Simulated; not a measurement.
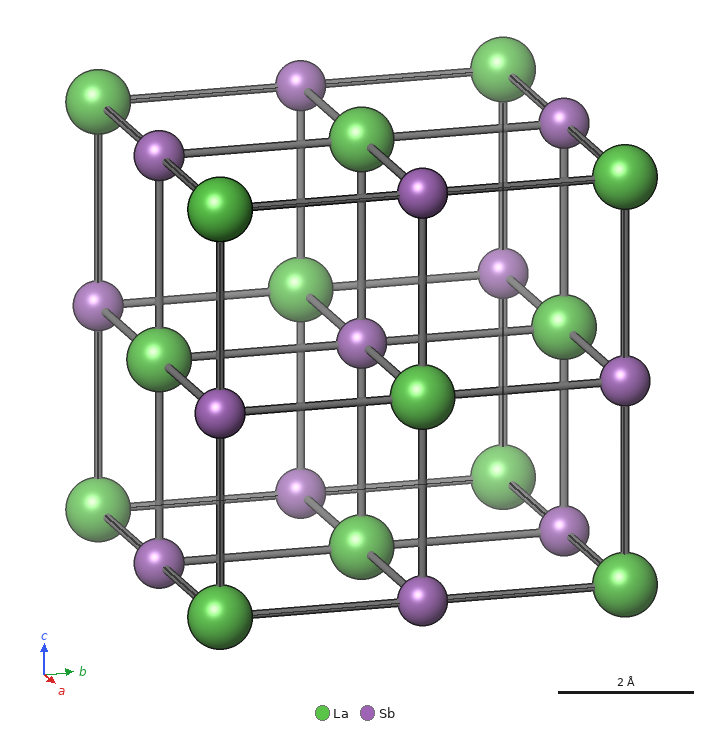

This ball-and-stick model is shown slightly off an axis. Atoms at the boundary of the conventional unit cell (the box) are drawn once for each face, edge or corner they touch. Cell: a = 6.30 Å, b = 6.30 Å, c = 6.30 Å, α = 90.00°, β = 90.00°, γ = 90.00°.

Note that this is a generated cell, made by putting these elements into a known structure type (the compound may or may not exist in this form), and that it hasn't been relaxed. It was the input of a calculation with the program.

### Summary of the structure:

The stoichiometry is LaSb. The lattice is face-centred cubic and the space group Fm-3m (No. 225). Its structure type: rock salt (NaCl type). Content of the cell: 4 La, 4 Sb (Z = 4). Each La has six Sb in an octahedral arrangement at about 3.1 Å. Sb is linked to six La in an octahedral arrangement at about 3.1 Å. The bonds build a three-dimensional framework.

Setup: DFT, PAW plane waves, PBE, spin-orbit; a kinetic-energy cutoff of 420 eV, k-points about 0.19 Å⁻¹ apart, Gaussian smearing of 0.26 eV, no moments seeded, so the run stays non-magnetic, spinor wavefunctions.

### Metal or not?

A metal: bands cross the Fermi level.

### What does a Bader analysis give?

La +1.40 e; Sb -1.40 e.

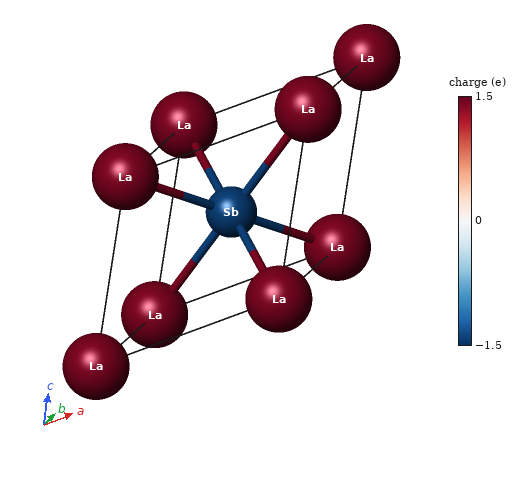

The atoms coloured by those charges. The run's cell of 2 atoms is drawn, so axes and origin can differ from the first picture.

### Does the calculation find this structure at rest?

No. All forces vanish to within 0.01 eV/Å. The pressure is 7.6 GPa, so the cell would expand.

The run behind this (2 atoms in its input) took 27 s of wall time on 2 threads (processor not recorded). The program was a development build.
